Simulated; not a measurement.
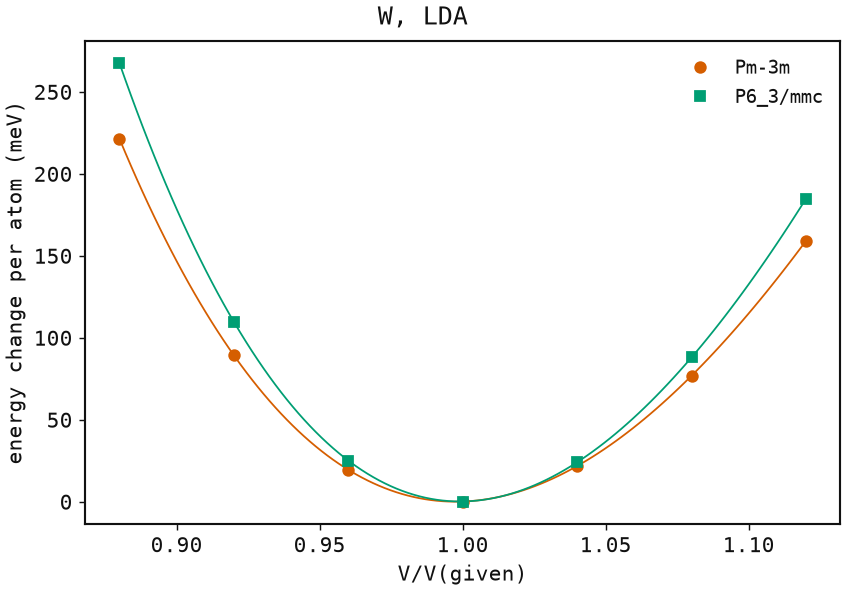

Plotted: energy change per atom against V/V(given), with one curve for each structure, for W. Each energy curve has its own zero, so the curves don't rank the structures.

How it was computed, with an electronic-structure code: plane-wave DFT, scalar-relativistic PAW made under PBE with cores redone for the functional, no dispersion; the given relaxed cell is scaled uniformly, energy at zero smearing counts from the unscaled cell, pressure at the given Fermi-Dirac smearing is positive in compression. Level: LDA, no spin polarisation.

| setting | value |
| --- | --- |
| wave cutoff | 420 eV |
| smearing width | 0.1 eV |

Settings that differ: Pm-3m: k mesh 14×14×14; P6_3/mmc: k mesh 15×15×4; V(given) differs: Pm-3m 17.43 Å³/atom, P6_3/mmc 15.73 Å³/atom.

The numbers behind the figure:

Pm-3m:
```tsv
V/V(given)	energy change per atom (meV)
0.88	221
0.92	89
0.96	19
1.00	0
1.04	22
1.08	77
1.12	159
```

P6_3/mmc:
```tsv
V/V(given)	energy change per atom (meV)
0.88	267
0.92	110
0.96	25
1.00	0
1.04	24
1.08	88
1.12	185
```

Time and hardware: 14 timed runs behind this needed 0.53 to 2.4 s of wall time each (median 1.3 s), on 2 threads of Intel Xeon 6975P-C (Granite Rapids) or Intel Xeon Platinum 8559C (Emerald Rapids). The hosts were shared, and the program was a development build.
